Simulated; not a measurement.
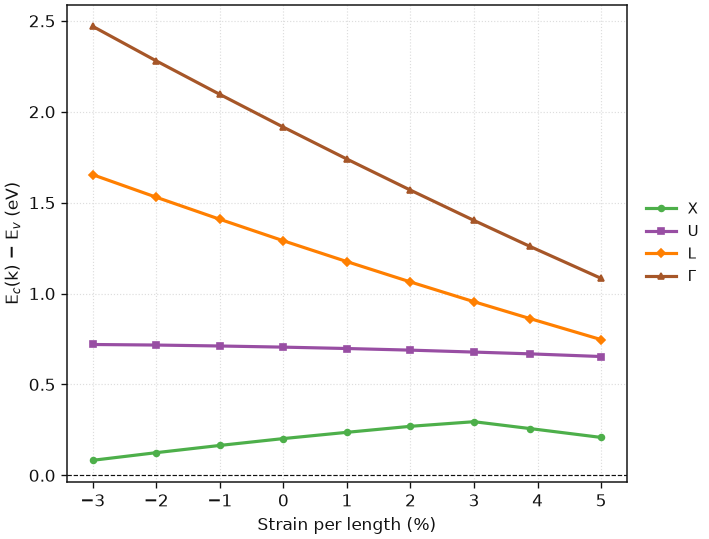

Lowest conduction level at each named k point, counted from the valence-band top at Γ. The names follow the standardised cell of this lattice; in reduced coordinates of the cell that was run, X is (0.5, 0, 0.5), U is (0.625, 0.25, 0.625) and L is (0.5, 0.5, 0.5).

System: antifluorite-type Mg2Si, space group Fm-3m, 3 atoms in the primitive cell, relaxed with r2SCAN; unstrained, cubic a = 6.338 Å. All lengths are scaled by the strain listed; symmetry fixes the atoms. Points keep the names and reduced coordinates of the unstrained primitive cell. Computed with an electronic-structure code: PBE, built-in PAW set, no spin polarisation, no spin-orbit coupling, 8×8×8 k mesh, 420 eV cutoff, Fermi-Dirac smearing of 0.02 eV.

> How does each level move from −3 % to +5 %?

X goes from 0.08 through a maximum of 0.29 eV near +3 % to 0.21 eV, U falls by 0.07 eV, L falls by 0.90 eV and Γ falls by 1.39 eV.

> How fast do the levels move with strain?

Straight lines through the points have slopes of −8 at U, −113 at L and −173 at Γ (meV for each 1 % of strain). No slope is given for X, where the curve bends too much.

> Which of these conduction levels is lowest, and does that change?

The lowest is the one at X, over the whole range, so among these points the gap stays indirect.

The values:
| strain | X (eV) | U (eV) | L (eV) | Γ (eV) |
| --- | --- | --- | --- | --- |
| −3 % | 0.08 | 0.72 | 1.65 | 2.47 |
| −2 % | 0.12 | 0.72 | 1.53 | 2.28 |
| −1 % | 0.16 | 0.71 | 1.41 | 2.10 |
| 0 % | 0.20 | 0.71 | 1.29 | 1.92 |
| +1 % | 0.24 | 0.70 | 1.18 | 1.74 |
| +2 % | 0.27 | 0.69 | 1.06 | 1.57 |
| +3 % | 0.29 | 0.68 | 0.95 | 1.40 |
| +3.88 % | 0.26 | 0.67 | 0.86 | 1.26 |
| +5 % | 0.21 | 0.65 | 0.75 | 1.08 |

LDA, GGA and most meta-GGA functionals understate gaps. The cell was built by a generator and needn't be a form met in nature.

Timing: 9 timed runs behind this (PBE single point; inputs of 3 atoms) took 0.73 to 1.6 s of wall time each (median 0.86 s), on 2 to 4 threads of various AMD EPYC, Arm Neoverse and Intel Xeon processors (where recorded). Launch command of the longest: `dft run input.yaml --threads 4 --pin off --max-ram 4608MiB --backend cpu --events-out ev --progress --plain --runs-dir out`. Some hosts were shared, and the program was a development build.
